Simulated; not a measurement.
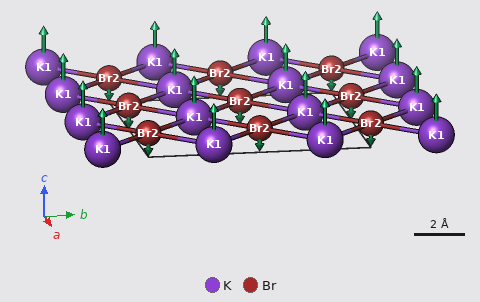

One vibrational mode of a free-standing layer of KBr (a generated structure) at the zone centre. The green arrows give the relative displacements of the atoms. Style: ball-and-stick. Shown: the 2 × 2 repeat of the cell, outlined in the plane, without the vacuum, slightly off an axis.

Level of theory: DFT PBE, scalar-relativistic, plane waves, PAW. Settings: plane-wave cutoff 420 eV; k-point mesh 6 × 6 × 1; occupations fixed; no spin polarisation.

Frequencies are those without the non-analytic (LO–TO) term.

**Give the symmetry, activity and frequency of this mode.**

This is the A₂u mode at 76 cm⁻¹, the lowest optical level, infrared-active by symmetry. The K sublattice moves against the Br sublattice, along c of the drawn cell; the Br–K bond lengths don't change to first order, so for these it is a bending, tilting or sliding motion; the kinetic energy is shared as K 67 %, Br 33 %.

The PBE phonon run behind this took 3.6 min of wall time on one thread of Intel Xeon at 2.6 GHz (Ice Lake), with a peak memory of 1.3 GiB. The host was shared, and the program was a development build.
